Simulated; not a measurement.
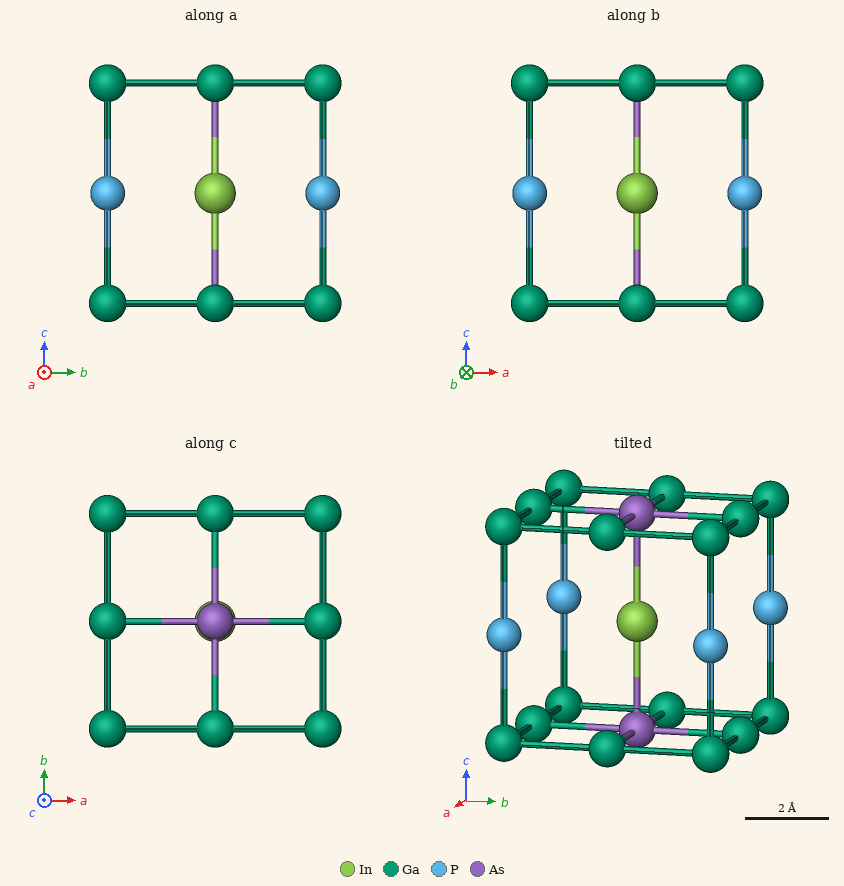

Shown here is a ball-and-stick view of the crystal, taken along the a axis, along the b axis, along the c axis and slightly off an axis. The parallelepiped is the conventional unit cell.

Lattice parameters: a = 5.231 Å, b = 5.231 Å, c = 5.355 Å, α = 90.00°, β = 90.00°, γ = 90.00°.

Reconstruct the structure as a table of Wyckoff sites.

Space group P4/mmm (No. 123).
```csv
atom,site,x,y,z
In,1d,0.5000,0.5000,0.5000
Ga,2f,0.0000,0.5000,0.0000
Ga,1a,0.0000,0.0000,0.0000
P,1b,0.0000,0.0000,0.5000
As,1c,0.5000,0.5000,0.0000
```

Origin of the cell: a random cell made by a generator, so it need not be a real form of the compound. Earlier steps of the study, as a rule a relaxation of our own, may have changed the cell and positions, so they can lie some per cent off the listed ones. It went into a calculation with the program.

Run time: the PBE single point behind this (12 atoms in its input) took 57 s of wall time on one thread of Intel Xeon at 2.5 GHz (Skylake/Cascade Lake), with a peak memory of 0.76 GiB. The host was shared with other jobs. The program was a development build.
